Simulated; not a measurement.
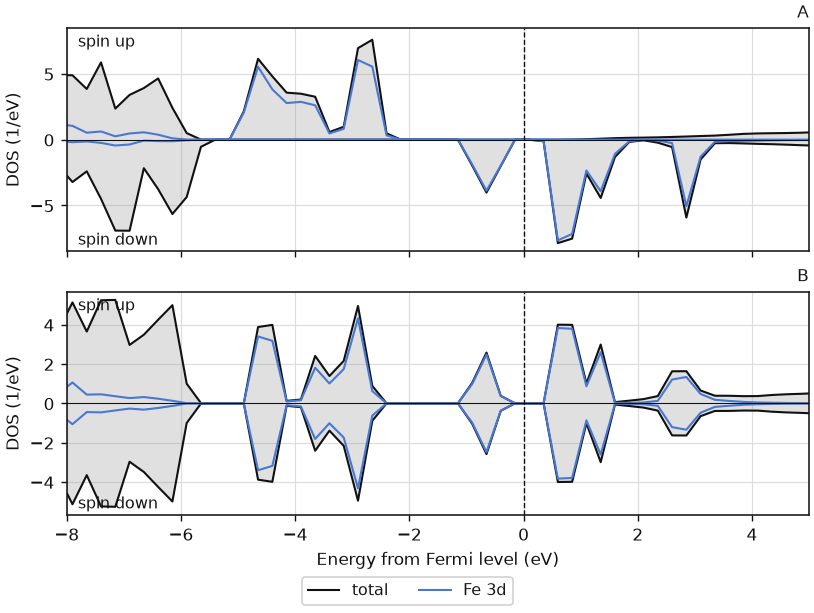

Spin-resolved densities of states of FeF$_{2}$, space group P4_2/mnm (No. 136), 6 atoms in the cell, in two magnetic states on the same cell (spin down negative; each from its own Fermi level). Method: DFT with r2SCAN, PAW plane waves, spin-polarised, 4×4×6 k mesh, 500 eV cutoff, Fermi-Dirac smearing of 0.1 eV.

> Which panel is which state: ferromagnetic and antiferromagnetic?

A is ferromagnetic (net moment 8.0 μB, local moments 8.0 μB in all, gap 0.88 eV); B is antiferromagnetic (net moment 0.0 μB, local moments 7.7 μB in all, gap 1.05 eV). Unequal spin channels mark a net moment; equal ones mean that moments cancel or are absent.

> Which of these states is lowest in energy?

The antiferromagnetic one; the ferromagnetic state lies 8 meV an atom higher. Other orders weren't compared here.

The structure was built from a prototype or by substitution, so it need not be a known phase.

Timing: of two timed runs behind this (inputs of 6 atoms), the shorter took 42 s of wall time and the longer 50 s, on one thread (processor not recorded). The program was a development build.
